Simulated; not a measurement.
Single-point calculation of GaN

- system: GaN (2 atoms in the cell)
- method: DFT, r2SCAN, plane waves, PAW, no spin polarisation

The structure was built on a prototype by a generator. The geometry comes from this level: r2SCAN. It belongs to a series of runs on one base structure; here: volume -6%. Figures and captions count atoms from 1; the log counts them from 0 in places.

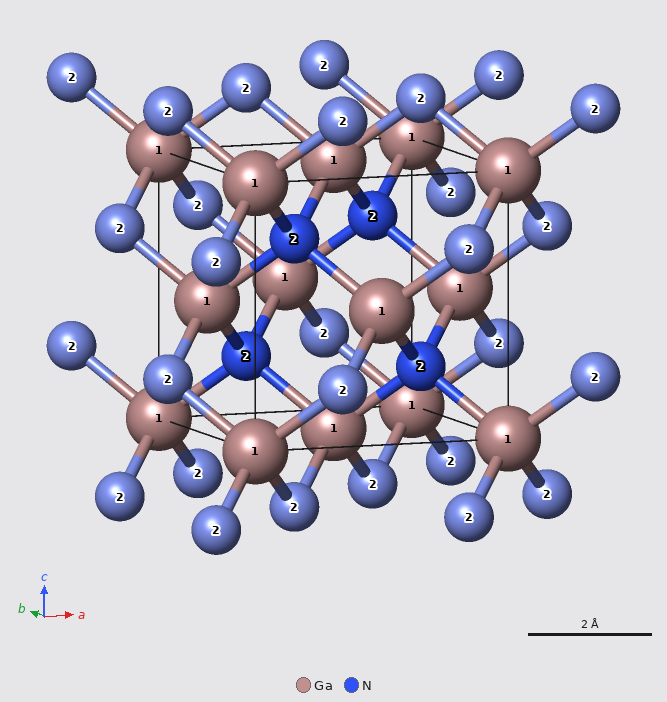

The structure (ball-and-stick view of the cell 4 times as large as that of the calculation, set on its symmetry axes, seen slightly off an axis; neighbours outside the cell are drawn fainter; atoms are numbered from 1 in the order of the input). Near neighbours in the crystal (not all of them lie inside the picture): Ga has 4 N at 1.91 Å; N has 4 Ga at 1.91 Å.

### Summary

```tsv
quantity	value
outcome	converged
space group (tolerance 0.01 Å)	F-43m (216)
electrons treated	18
free energy	−4176.3168 eV
Fermi energy	10.444 eV
gap on the k-point mesh	2.58 eV
pressure	13.88 GPa
largest force (length of the vector)	under 0.001 eV/Å
hardware	2 threads of Arm Neoverse V2, 24 GiB of memory available, shared host
wall time	1.1 s (CPU time 2 s)
peak memory	0.33 GiB
```

### Remarks

The cell is under a pressure of 13.9 GPa at this level, so it is not at its volume of zero pressure.

### The input
```yaml
crystal:
  lattice:
    - [0.0, 2.20304267, 2.20304267]
    - [2.20304267, 0.0, 2.20304267]
    - [2.20304267, 2.20304267, 0.0]
  atoms:
    - { symbol: Ga, position: [0.0, 0.0, 0.0] }
    - { symbol: "N", position: [0.25, 0.25, 0.25] }
kpoints:
  mp_grid: { grid: [8, 8, 8] }
hamiltonian:
  xc: r2scan
scf:
  occupations: { method: fixed }
  n_extra_bands: 4
output:
  forces: true
  stress: true
  eigenvalues: true
```

Launch command:
```bash
dft run input.yaml --threads 2 --pin off --max-ram 3686MiB --backend cpu --events-out ev --progress --plain --runs-dir out
```

### The program's output
```
scf.n_extra_bands = 4 over 9 filled bands (N_el = 18.0): the run solves 13 bands
Engine: dft, aarch64-unknown-linux-gnu
Pseudopotentials: kind: paw
Pseudopotential: Ga, paw, valence charge 13, recommended cutoff 500 eV (meta_gga), Ga.paw
Pseudopotential: N, paw, valence charge 5, recommended cutoff 500 eV (meta_gga), N.paw
Functional definition: r2SCAN
  parameter k0 = 0.174
  parameter k1 = 0.065
  parameter a1 = 4.9479
  exchange = r2scan_x(k0 = k0, k1 = k1, a1 = a1)
  correlation = r2scan_c
Crystal: 2 atoms, lattice volume = 21.384 Å³
Basis set: ecut = 500 eV, 537 PW (Γ), exchange–correlation on 96×96×96 points (64 copies of the dense FFT grid, shifted against one another)
Bands: 13, of which v1, the nominal top of the filled ones, is band 9 counted from 1 (8 counted from 0)
Symmetry: 24 space group operations
Space group: F-43m (ITA 216), of the structure as read, at distance tolerance 2.8e-5 Å
k-points: 29 of 512 (time reversal used)
Non-local potential: Ga, projectors of the file, l = 0: 2, l = 1: 2, l = 2: 3, l = 3: 1
Non-local potential: N, projectors of the file, l = 0: 2, l = 1: 2, l = 2: 1
PAW form: soft (Blöchl's): semilocal exchange-correlation on the pseudo side does not see the compensation charge
PAW frozen core: Ga, regenerated for the run's functional (the file was generated under x = pbe(κ = 0.804, μ = 0.2195149727645171), c = pbe(β = 0.06672455060314922))
PAW frozen core: N, regenerated for the run's functional (the file was generated under x = pbe(κ = 0.804, μ = 0.2195149727645171), c = pbe(β = 0.06672455060314922))
PAW one-centre angular grid: Ga, 590 points (default); XC on 160 Gauss nodes
PAW one-centre angular grid: N, 302 points (default); XC on 160 Gauss nodes
Initial density: superposition of atomic densities (neutral atoms: chi_scale 0, normalization atom), corrected by the library's trained network
Initial wavefunctions: pseudopotential atomic-orbital guess
Functional: x = r2scan, c = r2scan; τ floored in thin density (d = 2e-4 eV/Å³)
SCF iter   1: F=—  HF=-4176.279266 eV  |F-HF|=—  |Δ(HF+E_count)|=         —  Δρ=1.29e-2  dr2=1.41e-2  dr2_τ=1.17e-1  ethr=1.77e-3  ⟨swp⟩=4.2  Hψ=1720  notcnv=0  defer=42
preconditioner: auto → none  [insulator: Δε(μ)=2.550 eV  Ē_g=20.444 eV  n_scr=8 (ndim 8)  ℏωp=34.1 eV  f_vac=0.000  ε∞_Penn≈3.8]
SCF iter   2: F=—  HF=-4176.316641 eV  |F-HF|=—  |Δ(HF+E_count)|=   3.74e-2  Δρ=4.71e-3  dr2=2.96e-3  dr2_τ=1.14e-4  ethr=7.85e-5  ⟨swp⟩=2.5  Hψ=948  notcnv=0  defer=56
SCF iter   3: F=—  HF=-4176.316684 eV  |F-HF|=—  |Δ(HF+E_count)|=   4.35e-5  Δρ=3.26e-3  dr2=7.24e-4  dr2_τ=6.00e-5  ethr=1.64e-5  ⟨swp⟩=2.0  Hψ=669  notcnv=0  defer=56
SCF iter   4: F=—  HF=-4176.316790 eV  |F-HF|=—  |Δ(HF+E_count)|=   1.05e-4  Δρ=9.50e-4  dr2=1.32e-4  dr2_τ=2.92e-5  ethr=4.02e-6  ⟨swp⟩=2.2  Hψ=568  notcnv=0  defer=56
SCF iter   5: F=—  HF=-4176.316780 eV  |F-HF|=—  |Δ(HF+E_count)|=   9.80e-6  Δρ=1.25e-4  dr2=3.12e-6  dr2_τ=2.77e-7  ethr=7.35e-7  ⟨swp⟩=2.2  Hψ=575  notcnv=0  defer=24
SCF iter   6: F=—  HF=-4176.316787 eV  |F-HF|=—  |Δ(HF+E_count)|=   7.30e-6  Δρ=1.13e-4  dr2=2.52e-6  dr2_τ=1.43e-7  ethr=1.73e-8  ⟨swp⟩=2.0  Hψ=638  notcnv=0
SCF iter   7: F=—  HF=-4176.316787 eV  |F-HF|=—  |Δ(HF+E_count)|=   2.65e-7  Δρ=6.79e-5  dr2=9.13e-7  dr2_τ=9.74e-9  ethr=1.40e-8  ⟨swp⟩=1.0  Hψ=377  notcnv=0
SCF iter   8: F=-4176.316787 eV  HF=-4176.316787 eV  |F-HF|=4.14e-8  |Δ(HF+E_count)|=   1.60e-7  Δρ=1.81e-5  dr2=6.73e-8  dr2_τ=6.03e-10  ethr=5.56e-10  ⟨swp⟩=4.1  Hψ=1833  notcnv=0
SCF 1 converged in 8 iterations: F = -4176.316787 eV  dr2 = 6.73e-8
  greatest PAW one-centre occupation: 0.995 electrons in one spin orbital (limit 2), on the Ga atom at site 0 (counted from 0), in its partial waves of l = 2
SCF converged after 8 iterations
Free energy (F): -4176.316787 eV
Harris-Foulkes:  -4176.316787 eV  (|F-HF|=4.14e-8)
Internal energy: -4176.316787 eV  (E = F + TS)
E sigma→0 (E₀):  -4176.316787 eV
Fermi energy:    10.444390 eV
--- Per-component energies (eV) ---
  E_band       = 0.459446
  E_kinetic    = 249.848959
  E_local      = -1899.661040  (includes V_loc(G=0)·N_el)
  E_nonlocal   = 476.568509
  E_hartree    = 881.199996
  E_xc         = -122.822131
  E_vxc        = -145.089041  (∫ρ·V_xc dr)
  E_paw        = -2136.975258  (= ΣΔE_a)
  E_vpaw       = -451.506040  (= ΣTr[D̂ρ^β])
  E_aug_tail   = -0.000021  (compensation charges beyond the density's cutoff)
  E_vtau       = 7.901565  (kinetic-family band-sum trace: ∫τ·v_τ [+ j·A + Jᵃ·Aᵃ] dr)
  E_ewald      = -1623.793167
  E_core_change = -0.682634  (= ΣΔE_core)
  E_smearing   = -0.000000  (= −TS)
  E_closure    = 0.000000  (closes the sum)
  Σ components = -4176.316787   (vs F -4176.316787, Δ=0.00e0)
--- Forces (eV/Å), atoms counted from 1 ---
  atom   1  Ga     0.00000000    -0.00000000     0.00000000
  atom   2  N     -0.00000000     0.00000000    -0.00000000
  max |Σ_I F_I| component: 1.85e-17 eV/Å
--- Stress (GPa, compression-positive) ---
       13.884163      -0.000000      -0.000000
        0.000000      13.884163       0.000000
       -0.000000       0.000000      13.884163
  P = ⅓ Tr σ = 13.8842 GPa (138.842 kbar)
--- Band table (eV; the first three rows and the last of 29) ---
  k-point 0: bands = ["-6.8941", "-3.5249", "-3.5249", "-3.5249", "-3.1041", "-3.1041", "10.4444", "10.4444", "10.4444", "13.0282", "21.9193", "21.9194", "21.9194"]
  k-point 1: bands = ["-6.7043", "-3.4991", "-3.4991", "-3.4627", "-3.1061", "-3.1061", "8.9100", "10.2633", "10.2633", "14.1459", "21.2064", "22.1846", "22.1846"]
  k-point 2: bands = ["-6.2562", "-3.4473", "-3.4473", "-3.1726", "-3.0988", "-3.0988", "6.3703", "9.8615", "9.8615", "15.4438", "20.3547", "22.3764", "22.3764"]
  k-point 28: bands = ["-5.4845", "-3.3330", "-3.2917", "-3.1021", "-3.0947", "-1.2151", "4.4109", "6.3381", "6.3986", "17.3200", "20.3171", "21.9593", "22.6141"]
```

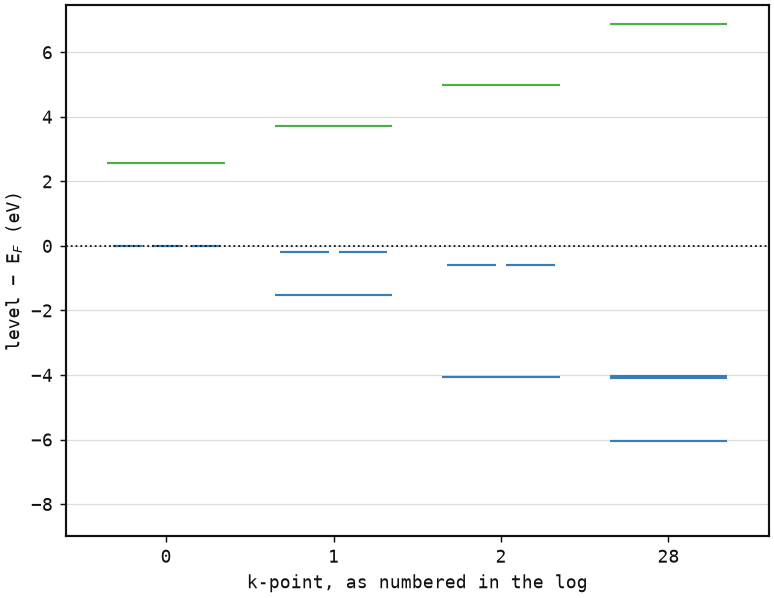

Kohn–Sham levels near the Fermi level (dotted) at the few k-points that the log prints; levels within 0.02 eV of each other stand side by side. Among these points the highest filled and lowest empty levels are 2.58 eV apart, which is the gap on the mesh.
